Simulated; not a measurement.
**Al: band-structure calculation**

- system: Al (Im-3m, 1 atom in the cell)
- method: DFT, LDA, all-electron LAPW, scalar-relativistic, no spin polarisation

It belongs to a series of runs on one base structure; here: functional lda. Figures and captions count atoms from 1; the log counts them from 0 in places.

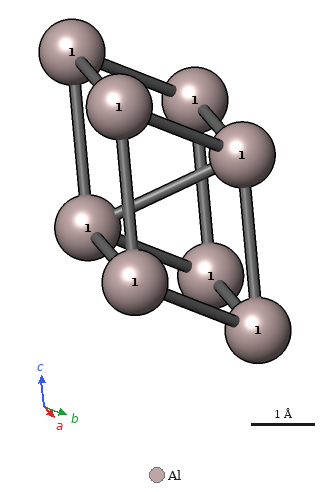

Figure 1. The structure (ball-and-stick view of the cell of the calculation, seen slightly off an axis; atoms are numbered from 1 in the order of the input). Near neighbours in the crystal (not all of them lie inside the picture): Al has 8 Al at 2.80 Å.

### Input file
```yaml
crystal:
  lattice:
    - [-1.6177882346, 1.6177882346, 1.6177882346]
    - [1.6177882346, -1.6177882346, 1.6177882346]
    - [1.6177882346, 1.6177882346, -1.6177882346]
  atoms:
    - { symbol: Al, position: [0.0, 0.0, 0.0] }
kpoints:
  mp_grid: { grid: [19, 19, 19] }
  band_path:
    path:
      - [0.0, 0.0, 0.0]
      - [0.5, -0.5, 0.5]
      - [0.0, 0.0, 0.5]
      - [0.0, 0.0, 0.0]
      - [0.25, 0.25, 0.25]
      - [0.5, -0.5, 0.5]
      - [0.25, 0.25, 0.25]
      - [0.0, 0.0, 0.5]
    npoints: 5
scf:
  occupations: { method: fermi_dirac, width: 0.05 }
hamiltonian:
  xc: lda
  pseudopotentials: { kind: all_electron, lapw: { basis_error: 0.0005 } }
output:
  forces: true
  stress: true
  eigenvalues: true
```

### The program's output
```
LAPW: plane waves up to 6.413 Å⁻¹, error target 5.0e-4 eV per atom; small_component_spin mean_spin; Al in spheres of 1.401 Å, 11 of its electrons in bands, Dirac shells [] (how accurate: hamiltonian.pseudopotentials.lapw.basis_error, Limitations)
Engine: dft, x86_64-unknown-linux-gnu
Pseudopotentials: kind: all_electron
Pseudopotential: Al, LAPW, valence charge 11, lapw/all_electron/scalar/gaussian/Al, Koelling and Harmon's equation, gaussian nucleus
Functional definition: SPW92
  exchange = slater_x
  correlation = pw_c
Crystal: 1 atoms, lattice volume = 16.937 Å³
Basis set: ecut = 156.69413526379523 eV, 79 PW (Γ), exchange–correlation at level 2
Bands: 10, of which v1, the nominal top of the filled ones, is band 6 counted from 1 (5 counted from 0)
Symmetry: 48 space group operations
Space group: Im-3m (ITA 229), of the structure as read, at distance tolerance 2.6e-5 Å
k-points: 220 of 6859
Non-local potential: Al, projectors of the file, none
Initial density: superposition of atomic densities (chi_scale 0.1, normalization cell)
Initial wavefunctions: plane waves of lowest kinetic energy (no species holds an atomic orbital)
Functional: x = slater, c = lda
iter 1 solved again at ethr=1.10e-4 eV; its pass at ethr=1.00e-1 eV (dr2=1.21e-2 eV) is discarded
SCF iter   1: F=—  HF=-6582.892965 eV  |F-HF|=—  |Δ(HF+E_count)|=         —  Δρ=1.05e-2  dr2=1.22e-2  ethr=1.10e-4  ⟨swp⟩=3.3  Hψ=16961  notcnv=0
preconditioner: auto → none  [metal: Δε(μ)=0.056 eV  Ē_g=12.985 eV  σ=0.050 eV  W_gap=0.26  n_scr=0 (ndim 8)  ℏωp=15.6 eV  f_vac=0.000  D(μ)=0.43/eV (n_scr^D=0)]
SCF iter   2: F=—  HF=-6582.868460 eV  |F-HF|=—  |Δ(HF+E_count)|=   2.45e-2  Δρ=4.58e-3  dr2=2.25e-3  ethr=1.10e-4  ⟨swp⟩=2.0  Hψ=6273  notcnv=0
iter 3 solved again at ethr=5.06e-8 eV; its pass at ethr=2.04e-5 eV (dr2=5.56e-6 eV) is discarded
SCF iter   3: F=—  HF=-6582.863532 eV  |F-HF|=—  |Δ(HF+E_count)|=   4.93e-3  Δρ=2.76e-4  dr2=5.57e-6  ethr=5.06e-8  ⟨swp⟩=2.7  Hψ=11022  notcnv=0
SCF iter   4: F=—  HF=-6582.863515 eV  |F-HF|=—  |Δ(HF+E_count)|=   1.70e-5  Δρ=8.43e-5  dr2=6.86e-7  ethr=5.06e-8  ⟨swp⟩=2.0  Hψ=6035  notcnv=0
SCF iter   5: F=-6582.863515 eV  HF=-6582.863515 eV  |F-HF|=2.00e-10  |Δ(HF+E_count)|=   3.01e-7  Δρ=1.72e-6  dr2=2.82e-10  ethr=6.24e-9  ⟨swp⟩=2.0  Hψ=6035  notcnv=0
SCF 1 converged in 5 iterations: F = -6582.863515 eV  dr2 = 2.82e-10
```

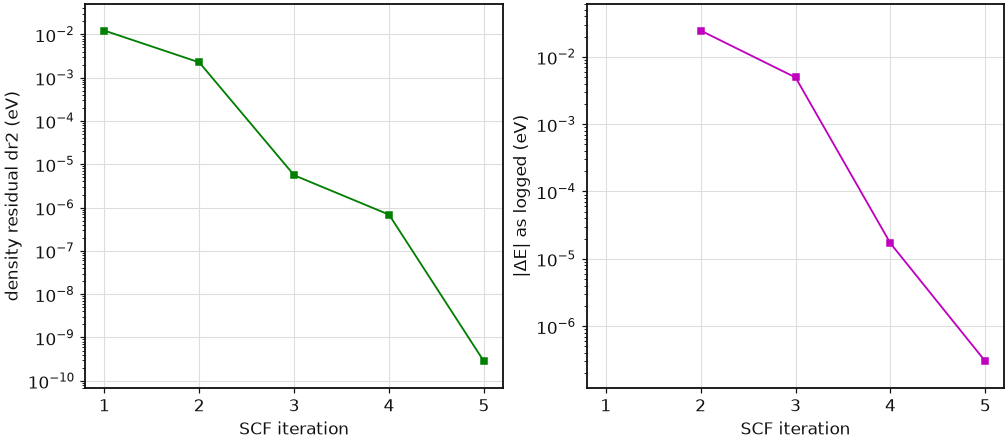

Figure 2. Convergence of the self-consistent field: density residual dr2 and size of the energy change against the SCF iteration. The residual falls at every step.

```
NSCF: frozen V_eff on 36 k-points
SCF converged after 5 iterations
Free energy (F): -6582.863515 eV
Harris-Foulkes:  -6582.863515 eV  (|F-HF|=2.00e-10)
Internal energy: -6582.860075 eV  (E = F + TS)
E sigma→0 (E₀):  -6582.861795 eV
Entropy (-TS):   -0.003440 eV (-3.440 meV/atom)
Fermi energy:    9.319625 eV
--- Per-component energies (eV) ---
  E_band       = -504.777756
  E_kinetic    = 6588.608301
  E_xc         = -481.392181
  E_electrostatic = -12690.076195  (all electrons and nuclei)
  E_smearing   = -0.003440  (= −TS)
  E_closure    = 0.000000  (closes the sum)
  E_atoms      = -6578.785301  (free atoms, spherical and without spin; not in F)
  Σ components = -6582.863515   (vs F -6582.863515, Δ=0.00e0)
  Basis errors (estimates in eV, not in F): energy 1.6e-4 per atom: plane waves 1.6e-4 (8.2e-5 summed), levels above the bands 4.9e-116, relativity 5.3e-10, radial functions 7.2e-6, core shells 9.2e-17; eigenvalues (radial functions only) 1.0e-5; not estimated: angular momenta, meshes, grids; target (lapw.basis_error) 5.0e-4; muffin-tin radii Al 1.401 Å
--- Forces (eV/Å), atoms counted from 1 ---
  atom   1  Al    -0.00000000    -0.00000000    -0.00000000
  max |Σ_I F_I| component: 3.49e-32 eV/Å
--- Stress (GPa, compression-positive) ---
       -2.921233      -0.000000       0.000000
       -0.000000      -2.921233       0.000000
        0.000000       0.000000      -2.921233
  P = ⅓ Tr σ = -2.9212 GPa (-29.212 kbar)
--- Band table (eV; the first three rows and the last of 220) ---
  k-point 0: bands = ["-93.3197", "-55.5121", "-55.5121", "-55.5121", "-1.6102", "22.3438", "22.3438", "22.3438", "23.3568", "23.3568"]
  k-point 1: bands = ["-93.3196", "-55.5127", "-55.5123", "-55.5121", "-1.5319", "21.2175", "21.6052", "22.0297", "23.0930", "23.9138"]
  k-point 2: bands = ["-93.3194", "-55.5144", "-55.5130", "-55.5121", "-1.2974", "19.2792", "20.6409", "21.3100", "22.4586", "23.6834"]
  k-point 219: bands = ["-93.3145", "-55.5288", "-55.5287", "-55.5287", "10.3615", "11.1409", "11.1409", "12.4514", "13.0080", "14.6158"]
```

### File bands.tsv
```
# k_distance	band_0	band_1	band_2	band_3	band_4	band_5	band_6	band_7	band_8	band_9
# fermi_ev = 9.319625
# lock_threshold_ev = 1e-6
# [0, 0, 0] at k_distance = 0.000000
# [0.5, -0.5, 0.5] at k_distance = 1.941906
# [0, 0, 0.5] at k_distance = 3.315041
# [0, 0, 0] at k_distance = 4.688176
# [0.25, 0.25, 0.25] at k_distance = 6.369916
# [0.5, -0.5, 0.5] at k_distance = 8.051656
# [0.25, 0.25, 0.25] at k_distance = 9.733396
# [0, 0, 0.5] at k_distance = 10.704348
# levels_relative_to = fermi_ev
# free_energy_ev = -6582.863515
# largest_residual_norms_ev = 1.792e-3 2.416e-3 1.912e-3 2.066e-3 7.530e-4 1.573e-3 2.132e-3 1.259e-3 2.249e-3 2.405e-3
0.000000	-102.639322	-64.831751	-64.831751	-64.831751	-10.929803	13.024139	13.024139	13.024139	14.037184	14.037184
0.388381	-102.638776	-64.834168	-64.833287	-64.833287	-10.365759	9.629352	9.629352	11.851855	12.061858	13.573647
0.776762	-102.637392	-64.839689	-64.837381	-64.837381	-8.687111	6.238923	6.238923	8.167715	8.939811	15.214054
1.165144	-102.635768	-64.844864	-64.842559	-64.842559	-5.932937	3.767416	3.767416	5.353391	6.508294	14.749592
1.553525	-102.634526	-64.847722	-64.846839	-64.846839	-2.177720	2.281731	2.281731	3.658371	4.874108	8.652811
1.941906	-102.634068	-64.848483	-64.848483	-64.848483	1.786978	1.786978	1.786978	3.092599	3.092599	5.047428
2.216533	-102.634295	-64.848942	-64.847659	-64.846874	-0.021538	0.318537	2.034345	3.850287	5.430341	6.475069
2.491160	-102.634888	-64.850117	-64.845483	-64.842610	-1.832690	-1.435242	2.777502	4.810436	8.820917	9.376702
2.765787	-102.635618	-64.851563	-64.842787	-64.837324	-3.139261	-2.767682	4.019172	6.201605	12.477913	12.722830
3.040414	-102.636210	-64.852739	-64.840613	-64.833054	-3.924310	-3.588054	5.761571	8.037103	10.787383	12.855921
3.315041	-102.636437	-64.853198	-64.839787	-64.831428	-4.186012	-3.864536	7.829655	8.213210	9.728542	11.109123
3.589668	-102.636712	-64.851146	-64.839015	-64.831453	-6.479872	-1.075279	8.053023	8.478629	9.967004	11.348384
3.864295	-102.637434	-64.845800	-64.837014	-64.831533	-8.409471	2.332774	8.724597	9.264350	10.674656	12.038703
4.138922	-102.638326	-64.839176	-64.834530	-64.831633	-9.804052	6.148938	9.847169	10.523534	11.813194	13.099791
4.413549	-102.639046	-64.833802	-64.832516	-64.831719	-10.647498	10.166392	11.414071	12.070777	13.210930	14.438931
4.688176	-102.639322	-64.831751	-64.831751	-64.831751	-10.929803	13.024139	13.024139	13.024139	14.037184	14.037184
5.024524	-102.638918	-64.835105	-64.832124	-64.832124	-10.506568	10.203677	10.330501	10.330501	14.716418	14.716418
5.360872	-102.637952	-64.842490	-64.833332	-64.833332	-9.244602	6.522977	6.522977	6.947446	15.891685	15.891685
5.697220	-102.636975	-64.848132	-64.835542	-64.835542	-7.165957	3.285239	3.285239	4.009441	17.515611	17.515611
6.033568	-102.636422	-64.847775	-64.838642	-64.838642	-4.308088	0.797592	0.797592	1.617700	19.596489	19.596489
6.369916	-102.636309	-64.842129	-64.842129	-64.842129	-0.908531	-0.908531	-0.908531	0.111512	21.264475	21.264475
6.706264	-102.636268	-64.845226	-64.845226	-64.836102	-1.827563	-1.827563	-1.156254	3.717778	18.297291	18.697247
7.042612	-102.635908	-64.847322	-64.847322	-64.834773	-1.960039	-1.960039	-1.292853	8.583820	13.867616	13.867616
7.378960	-102.635171	-64.848292	-64.848292	-64.839174	-1.308977	-1.308977	-0.645210	9.350099	9.350099	9.949539
7.715308	-102.634399	-64.848506	-64.848506	-64.845552	0.108661	0.108661	0.671704	5.564907	5.564907	6.812816
8.051656	-102.634068	-64.848483	-64.848483	-64.848483	1.786978	1.786978	1.786978	3.092599	3.092599	5.047428
8.388004	-102.634399	-64.848506	-64.848506	-64.845552	0.108661	0.108661	0.671704	5.564907	5.564907	6.812816
8.724352	-102.635171	-64.848292	-64.848292	-64.839174	-1.308977	-1.308977	-0.645210	9.350099	9.350099	9.949539
9.060700	-102.635908	-64.847322	-64.847322	-64.834773	-1.960039	-1.960039	-1.292853	8.583820	13.867616	13.867616
9.397048	-102.636268	-64.845226	-64.845226	-64.836102	-1.827563	-1.827563	-1.156254	3.717778	18.297291	18.697247
9.733396	-102.636309	-64.842129	-64.842129	-64.842129	-0.908531	-0.908531	-0.908531	0.111512	21.264475	21.264475
9.927586	-102.636320	-64.845505	-64.841900	-64.838774	-2.089622	-1.713320	0.535550	1.160607	19.985573	20.153779
10.121777	-102.636352	-64.848586	-64.841314	-64.835787	-3.007464	-2.631551	2.240514	2.805344	17.503316	17.546287
10.315967	-102.636392	-64.851050	-64.840597	-64.833438	-3.662458	-3.311952	4.199163	4.666897	14.607097	14.934056
10.510158	-102.636424	-64.852637	-64.840003	-64.831936	-4.055162	-3.725806	6.380736	6.605631	11.784775	12.502685
10.704348	-102.636437	-64.853198	-64.839787	-64.831428	-4.186012	-3.864536	7.829655	8.213210	9.728542	11.109123
```

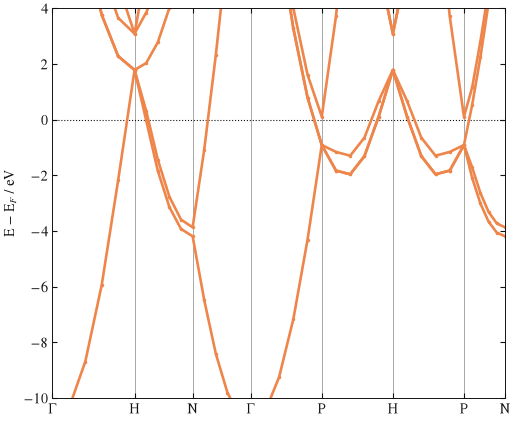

Figure 3. Band structure along Γ–H–N–Γ–P–H–P–N, with energies from the Fermi level. Bands cross the Fermi level: a metal at this level of theory.

### Key numbers

```tsv
quantity	value
outcome	converged
space group (tolerance 0.01 Å)	Im-3m (229)
electrons in bands	11
free energy	−6582.8635 eV
Fermi energy	9.320 eV
pressure	−2.92 GPa
electronic character	metal
largest force (length of the vector)	under 0.001 eV/Å
hardware	1 thread of an x86-64 CPU, shared host
wall time	5.5 s
peak memory	0.3 GiB
```
